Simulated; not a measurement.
## Electronic structure of AlN in real space

The calculation's input:

```
crystal:
  lattice:
    - [0.0, 2.0188684521, 1.9381137141]
    - [2.0188684521, 0.0, 1.9381137141]
    - [2.0188684521, 2.0188684521, 0.0]
  atoms:
    - { symbol: Al, position: [0.0, 0.0, 0.0] }
    - { symbol: "N", position: [0.5, 0.5, 0.5] }
kpoints:
  mp_grid: { grid: [10, 10, 10] }
  band_path:
    path:
      - [0.0, 0.0, 0.0]
      - [0.5, 0.0, 0.5]
      - [0.625, 0.25, 0.625]
      - [0.375, 0.375, 0.75]
      - [0.5, 0.5, 0.5]
      - [0.5, 0.25, 0.75]
      - [0.5, 0.5, 0.0]
    npoints: 1
hamiltonian:
  xc: r2scan
scf:
  occupations: { method: fixed }
  n_extra_bands: 4
output:
  forces: true
  stress: true
  eigenvalues: true
  write_density: true
  write_potential: true
  elf: true
  volumetric_format: npy
```

Launched as:

```sh
dft run input.yaml --threads 2 --pin off --max-ram 29491MiB --backend cpu --events-out ev --progress --plain --runs-dir out
```

Below, planes, directions and counts refer to the conventional cell (a = 2.86 Å, b = 2.86 Å, c = 3.88 Å, α = 90.00°, β = 90.00°, γ = 90.00°).

Space group I4/mmm; started from the rocksalt prototype, which need not be the ambient phase; changed on purpose from its base cell (uniaxial z strain -4.0%); computed pressure about 13 GPa in this cell.

Method: DFT, r2SCAN, plane waves, PAW.

Core electrons are frozen (PAW), and the valence fields are smoothed inside the atomic spheres.

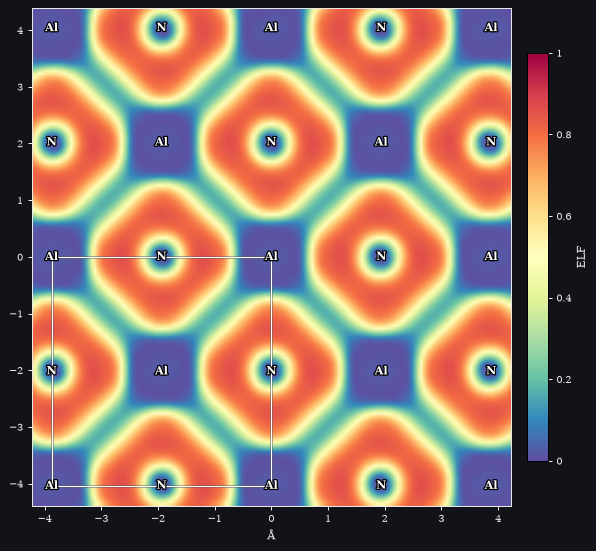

Figure 1. Electron localisation function on the (11̄0) plane of the conventional cell.

### Read the bonding off the picture.

The section cuts through Al and N sites. Al–N (1.94 Å): the ELF peaks at about 0.85 in the valence shell of N, 0.7 Å from its nucleus, and is about 0.80 at the midpoint. Al–N (2.02 Å): the ELF peaks at about 0.85 in the valence shell of N, 0.7 Å from its nucleus, and is about 0.80 at the midpoint.

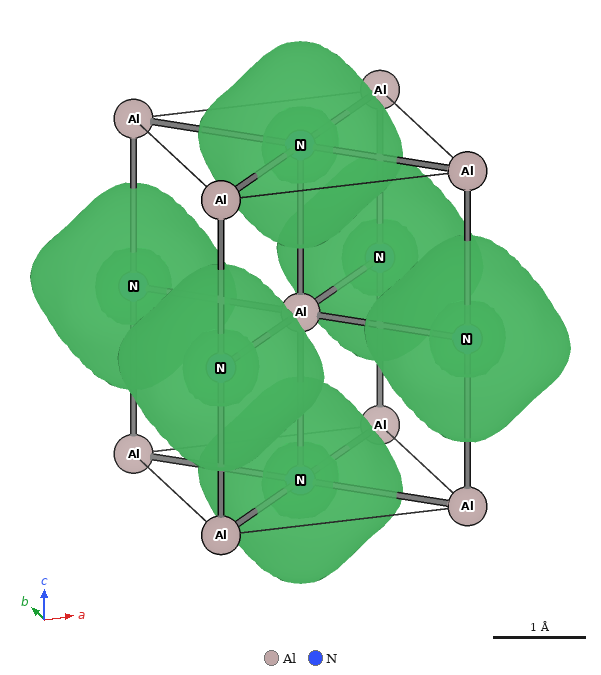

Figure 2. Isosurface of the ELF at 0.65 (green), seen at an oblique angle. Only the valence region is drawn (cores and ρ < 0.01 e/Å³ removed). Sticks mark near contacts.

### What do the ELF domains correspond to?

The ELF exceeds this value in two regions on N in which the atom's valence shell and bonds are merged, counted in one cell of 4 atoms. Regions shared between cells count once.

### Metal or insulator at this level of theory?

It is gapped, with a Kohn–Sham gap of 5.6 eV on the k-point mesh, an upper bound to the gap of this method.

The r2SCAN single point behind this (2 atoms in its input) took 1.4 s of wall time on 2 threads of AMD EPYC 7R13 (Zen 3), with a peak memory of 0.47 GiB. The host was shared, and the program was a development build.
